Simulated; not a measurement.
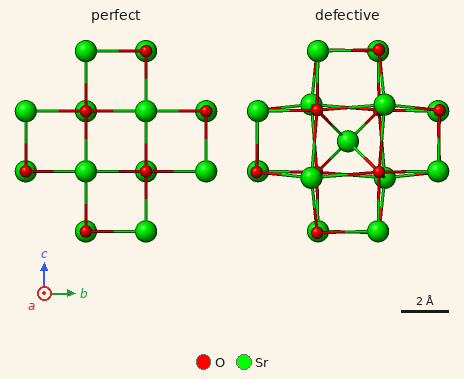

Left: perfect SrO. Right: the same region with one point defect, after relaxing the atoms in a supercell of 64 sites. A ball-and-stick model of the atoms within 4.6 Å of one point, in a slice 4.2 Å thick across the line of sight, seen along the a axis.

Method: DFT, PBEsol, PAW, plane waves. Settings: plane-wave cutoff 420 eV; k-point mesh 1 × 1 × 1; mesh shifted by (0.25, 0.25, 0.25); collinear spin. Fermi-Dirac smearing of 0.01 eV. The axes drawn are those of the host's conventional cell.

### Which defect is it?

An extra strontium atom is put between the host's atoms (an interstitial).

The charge state of the cell is 0.

### What does the relaxation do around it?

The Sr atom starts at a place that has, in the undisturbed host, about 4 Sr at 2.22 Å, 4 O at 2.22 Å around it and ends with 4 O at 2.29 Å, 4 Sr at 2.70 to 2.71 Å. Of the host's atoms, a strontium atom moves furthest from its site, by 0.49 Å. The cell's net moment is 2.00 μB.

Time and hardware: the PBEsol relaxation behind this (65 atoms in its input) took 5.6 s on one NVIDIA GB200 GPU, with 8 threads of Arm Neoverse V2. The machine was shared, so the time is rough. The program was a development build.
